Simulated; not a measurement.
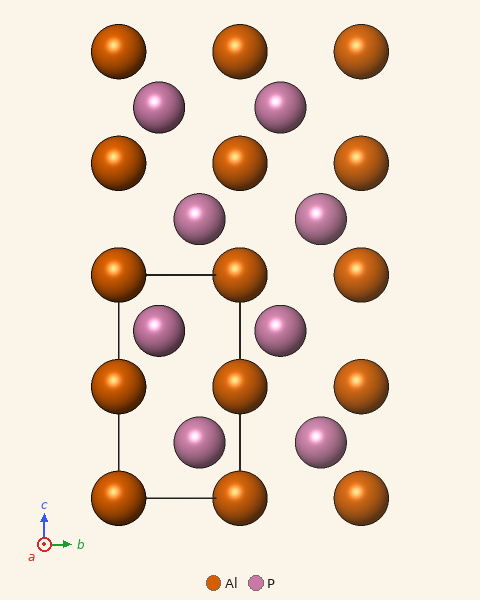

Projection along an edge of the hexagonal mesh, stacking direction c upwards. Every atom sits on one of the three columns of the mesh; call them A, B, C in the order in which they first turn up. The sequence starts with the first layer at or above the cell's origin.

System AlP; source of the atomic positions: the end point of a relaxation with DFT, PBE, plane waves, PAW; the starting structure was generated, so it need not be a known form of this composition.

> Read off the stacking sequence over one period.

Al(A) – P(B) – Al(A) – P(C) (four layers in 5.75 Å).

> How are the P layers alone stacked?

P layers alone: BC, the hexagonal close-packed type.

> Which positions between or in the P layers do the other atoms fill?

Al: two octahedral sites in each hexagonal cell.

Time and hardware: the PBE relaxation behind this (4 atoms in its input) needed 15 s on 2 threads (processor not recorded). The program was a development build.
